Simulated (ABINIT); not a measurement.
# Ga (Pm-3m) in ABINIT: notebook, part 2 of 2

ABINIT 10.8.3 (patched build).

## (3) Single point, RPBE

File run.abi:

```
# Pseudopotentials
pp_dirpath "./"
pseudos "Ga.GGA_PBE-JTH.xml"

# Structure
acell 3*1.0
rprim
     5.1334032230     0.0000000000     0.0000000000
     0.0000000000     5.1334032230     0.0000000000
     0.0000000000     0.0000000000     5.1334032230
ntypat 1
znucl 31
natom 1
typat 1
xred
     0.0000000000     0.0000000000     0.0000000000

# Plane-wave basis
ecut 544.227725 eV
pawecutdg 40.0
pawxcdev 0

# k points
kptopt 1
ngkpt 10 10 10
nshiftk 1
shiftk 0.0 0.0 0.0

# Exchange and correlation
ixc 15

# Bands and occupations
nband 11
occopt 3
tsmear 0.05 eV

# SCF cycle
nstep 100
tolvrs 1.0e-9

# Output
iomode 3
prtwf 0
prteig 0
prtebands 0
enunit 1
prtden 1
prtvha 1
prtvclmb 1
prtpot 1
```

Potentials or basis: JTH PAW PBE v2.0.

Run with:

```bash
$ abinit run.abi > log 2>&1
```

Wall time 9.2 s (1 thread of Arm Neoverse V1, shared host); peak memory 0.09 GiB.

The run converged. Its results:

```
Free energy                                           : -2150.1128 eV
Pressure                                              : 1.9 GPa
Band gap on the k mesh                                : none (metal or under the smearing width)
Valence electrons inside the program's atomic spheres : Ga 11.00 (radii [1.1132] Å)
```

Levels at points of the mesh, in eV from the Fermi level:
```
           k point  band 2  band 3  band 4  band 5  band 6  band 7  band 8  band 9  band 10  band 11
(0.00, 0.00, 0.00)  -15.14  -14.63  -14.63  -14.63  -10.58    8.96    8.96    8.96    11.74    11.74
(0.50, 0.00, 0.00)  -14.82  -14.77  -14.77  -14.62   -6.20   -4.14   12.42   12.42    15.38    16.41
(0.50, 0.50, 0.00)  -14.95  -14.75  -14.75  -14.49   -1.62   -0.69   -0.69    4.15    15.97    20.43
(0.50, 0.50, 0.50)  -14.97  -14.97  -14.48  -14.48    2.62    2.62    2.62    3.85     8.09     8.09
```

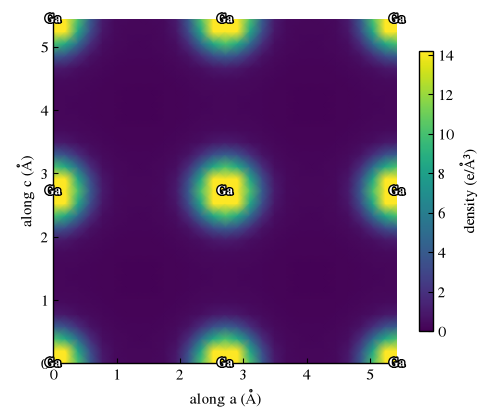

Electron density as the program wrote it (valence pseudo-density with compensation charges) in the ac plane at y = 0.000 (fractional), which holds Ga.

Caveat: the PAW data sets were made with another functional, which shifts forces and pressure a little.

## (4) Single point, BLYP

run.abi, as its differences from that of step 3:

```diff
@@ -29,3 +29,3 @@
 # Exchange and correlation
-ixc 15
+ixc -106131
```

Run with:

```bash
$ abinit run.abi > log 2>&1
```

Run time: 9.6 s. Hardware: 1 thread of Arm Neoverse V1, shared host; peak memory 0.09 GiB.

Results (log left out):

```
Free energy                                           : -2150.6011 eV
Pressure                                              : 5.1 GPa
Band gap on the k mesh                                : none (metal or under the smearing width)
Valence electrons inside the program's atomic spheres : Ga 11.06 (radii [1.1132] Å)
```

Levels at points of the mesh, in eV from the Fermi level:
```tsv
k point	band 3	band 4	band 5	band 6	band 7	band 8	band 9	band 10
(0.00, 0.00, 0.00)	-14.75	-14.75	-14.75	-10.58	8.83	8.83	8.83	11.97
(0.50, 0.00, 0.00)	-14.89	-14.89	-14.74	-6.34	-3.96	12.12	12.12	15.46
(0.50, 0.50, 0.00)	-14.87	-14.87	-14.61	-1.92	-0.66	-0.66	4.65	15.49
(0.50, 0.50, 0.50)	-15.08	-14.60	-14.60	2.49	2.49	2.49	3.33	8.45
```

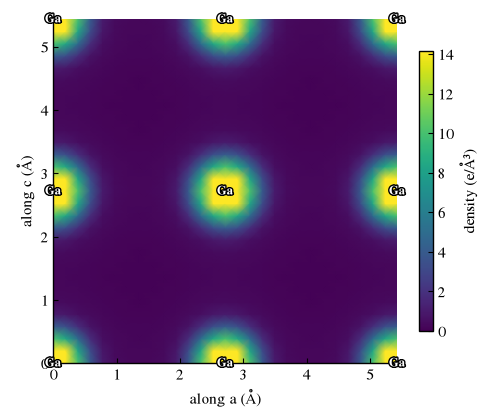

Electron density as the program wrote it (valence pseudo-density with compensation charges) in the ac plane at y = 0.000 (fractional), which holds Ga.

Caveat: the PAW data sets were made with another functional, which shifts forces and pressure a little.

## (5) Single point, AM05

run.abi, as its differences from that of step 4:

```diff
@@ -29,3 +29,3 @@
 # Exchange and correlation
-ixc -106131
+ixc -120135
```

Run with:

```bash
$ abinit run.abi > log 2>&1
```

Run time: 10 s. Hardware: 1 thread of Arm Neoverse V1, shared host; peak memory 0.09 GiB.

Results (log left out):

| Property | Result |
| --- | --- |
| Free energy | -2151.1979 eV |
| Pressure | -3.2 GPa |
| Band gap on the k mesh | none (metal or under the smearing width) |
| Valence electrons inside the program's atomic spheres | Ga 11.01 (radii [1.1132] Å) |

Levels at points of the mesh, in eV from the Fermi level:
| k point | band 3 | band 4 | band 5 | band 6 | band 7 | band 8 | band 9 | band 10 |
| --- | --- | --- | --- | --- | --- | --- | --- | --- |
| (0.00, 0.00, 0.00) | -14.59 | -14.59 | -14.59 | -10.58 | 8.95 | 8.95 | 8.95 | 11.78 |
| (0.50, 0.00, 0.00) | -14.73 | -14.73 | -14.58 | -6.20 | -4.15 | 12.39 | 12.39 | 15.44 |
| (0.50, 0.50, 0.00) | -14.71 | -14.71 | -14.45 | -1.64 | -0.68 | -0.68 | 4.11 | 15.90 |
| (0.50, 0.50, 0.50) | -14.93 | -14.44 | -14.44 | 2.63 | 2.63 | 2.63 | 3.79 | 8.11 |

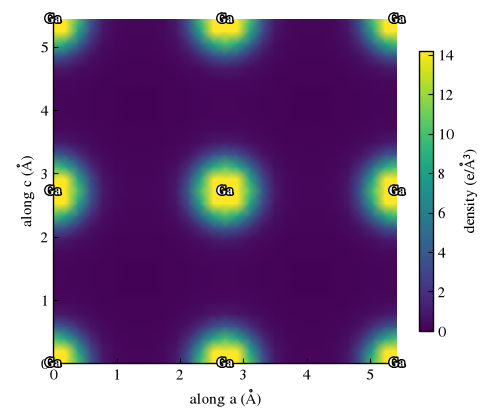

Electron density as the program wrote it (valence pseudo-density with compensation charges) in the ac plane at y = 0.000 (fractional), which holds Ga.

Caveat: the PAW data sets were made with another functional, which shifts forces and pressure a little.

## (6) Single point, r2SCAN

run.abi, as its differences from that of step 5:

```diff
@@ -20,3 +20,2 @@
 pawecutdg 40.0
-pawxcdev 0
 
@@ -29,3 +28,5 @@
 # Exchange and correlation
-ixc -120135
+ixc -497498
+usekden 1
+pawxcdev 0
 
@@ -38,3 +39,3 @@
 nstep 100
-tolvrs 1.0e-9
+tolvrs 1.0e-7
```

Potentials or basis: JTH PAW PBE v2.0.

Run with:

```bash
$ abinit run.abi > log 2>&1
```

run.abo:

```text
.Version 10.8.3 of ABINIT
 Symmetries : space group Pm -3 m (#221); Bravais cP (primitive cubic)
================================================================================
 Values of the parameters that define the memory need of the present run
     intxc =       0    ionmov =       0      iscf =      17    lmnmax =      18
     lnmax =       6     mgfft =      24  mpssoang =       3    mqgrid =    3001
     natom =       1  nloc_mem =       2    nspden =       1   nspinor =       1
    nsppol =       1      nsym =      48    n1xccc =       1    ntypat =       1
    occopt =       3   xclevel =       2
       mpw =         588          nfft =       13824          nkpt =          56
 PAW method is used; the additional fine FFT grid is defined by:
   mgfftf=        30    nfftf =     27000
================================================================================
================================================================================

--------------------------------------------------------------------------------
[... 224 lines left out ...]
...

 Cartesian components of stress tensor (hartree/bohr^3)
  sigma(1 1)=  9.22871957E-05  sigma(3 2)=  0.00000000E+00
  sigma(2 2)=  9.22871957E-05  sigma(3 1)=  0.00000000E+00
  sigma(3 3)=  9.22871957E-05  sigma(2 1)=  0.00000000E+00

-Cartesian components of stress tensor (GPa)         [Pressure= -2.7152E+00 GPa]
- sigma(1 1)=  2.71518304E+00  sigma(3 2)=  0.00000000E+00
- sigma(2 2)=  2.71518304E+00  sigma(3 1)=  0.00000000E+00
- sigma(3 3)=  2.71518304E+00  sigma(2 1)=  0.00000000E+00

== END DATASET(S) ==============================================================
================================================================================

 -outvars: echo values of variables after computation  --------
            acell      1.0000000000E+00  1.0000000000E+00  1.0000000000E+00 Bohr
           etotal     -7.2165453047E+01
            fcart     -0.0000000000E+00 -0.0000000000E+00 -0.0000000000E+00
            rprim      5.1334032230E+00  0.0000000000E+00  0.0000000000E+00
                       0.0000000000E+00  5.1334032230E+00  0.0000000000E+00
                       0.0000000000E+00  0.0000000000E+00  5.1334032230E+00
           strten      9.2287195730E-05  9.2287195730E-05  9.2287195730E-05
                       0.0000000000E+00  0.0000000000E+00  0.0000000000E+00
 Calculation completed.
```

Wall time 30 s (1 thread of Arm Neoverse V1, shared host); peak memory 0.1 GiB.

Results:

| Item | Value |
| --- | --- |
| Free energy | -1963.7220 eV |
| Pressure | -2.7 GPa |
| Band gap on the k mesh | none (metal or under the smearing width) |
| Valence electrons inside the program's atomic spheres | Ga 11.01 (radii [1.1132] Å) |

Levels at points of the mesh, in eV from the Fermi level:
```
           k point  band 2  band 3  band 4  band 5  band 6  band 7  band 8  band 9  band 10  band 11
(0.00, 0.00, 0.00)  -15.61  -15.07  -15.07  -15.07  -11.08    9.49    9.49    9.49    12.30    12.30
(0.50, 0.00, 0.00)  -15.28  -15.22  -15.22  -15.06   -6.47   -4.30   13.11   13.11    16.00    17.70
(0.50, 0.50, 0.00)  -15.42  -15.20  -15.20  -14.93   -1.60   -0.77   -0.77    4.66    16.87    21.82
(0.50, 0.50, 0.50)  -15.43  -15.43  -14.92  -14.92    2.68    2.68    2.68    4.31     8.61     8.61
```

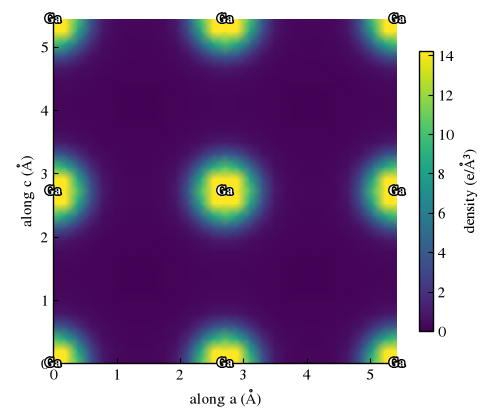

Electron density as the program wrote it (valence pseudo-density with compensation charges) in the ac plane at y = 0.000 (fractional), which holds Ga.

Caveat: totals of a meta-GGA on PAW files have another zero than those of a GGA; the PAW data sets were made with another functional, which shifts forces and pressure a little.

## (7) Overview

| level | gap on the mesh (eV) | pressure (GPa) |
| --- | --- | --- |
| PBEsol | none | -3.0 |
| RPBE | none | 1.9 |
| BLYP | none | 5.1 |
| AM05 | none | -3.2 |
| r2SCAN | none | -2.7 |

Alike in all rows: task single point; potentials or basis JTH PAW PBE v2.0; no spin polarisation; cell as given; k mesh 10 × 10 × 10; cutoff (eV) 544; smearing fermi-dirac 0.05 eV.

Every run on the cell as given and a fine mesh finds a metal. The pressure there spans -3.2 GPa (AM05) to 5.1 GPa (BLYP); a positive pressure means that this level wants a larger cell, a negative one a smaller.

Caveats: the PAW data sets were made with another functional, which shifts forces and pressure a little; totals of a meta-GGA on PAW files have another zero than those of a GGA (some runs).

Absolute energies hang on the potentials; compare differences alone.
